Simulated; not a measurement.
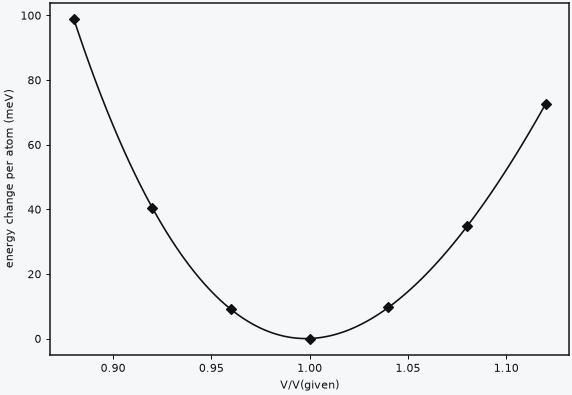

The plot gives the computed energy change per atom against V/V(given).

Calculation: plane-wave DFT, scalar-relativistic PAW made under PBE with cores redone for the functional, no dispersion; the given relaxed cell is scaled uniformly, energy at zero smearing counts from the unscaled cell, pressure at the given Fermi-Dirac smearing is positive in compression. Level: RPBE, no spin polarisation.

### For which of these solids was it computed?
A. Ti, P6/mmm (No. 191), 17.7 Å³/atom
B. Cl, Cmce (No. 64), 50.0 Å³/atom
C. Rh, Im-3m (No. 229), 14.8 Å³/atom

A, Ti: energy change per atom from 0.00 meV to 98.87 meV, V0 17.64 Å³/atom, B0 106 GPa. The others give: Rh, energy change per atom from 0 meV to 178 meV, V0 14.75 Å³/atom, B0 215 GPa; Cl, energy change per atom from 0.00 meV to 39.25 meV, V0 49.96 Å³/atom, B0 14 GPa.

For Cl, limits of the calculation: bonds stretch with the cell, so the curve is stiffer than the relaxed crystal; no dispersion: the cell expands far past the measured one.

Cost: 21 timed runs behind this (RPBE equation of state) took 0.72 to 3.2 s of wall time each (median 1.9 s), on 2 threads of Arm Neoverse V1 or Arm Neoverse V2 (where recorded). Some hosts were shared with other jobs. The program was a development build.
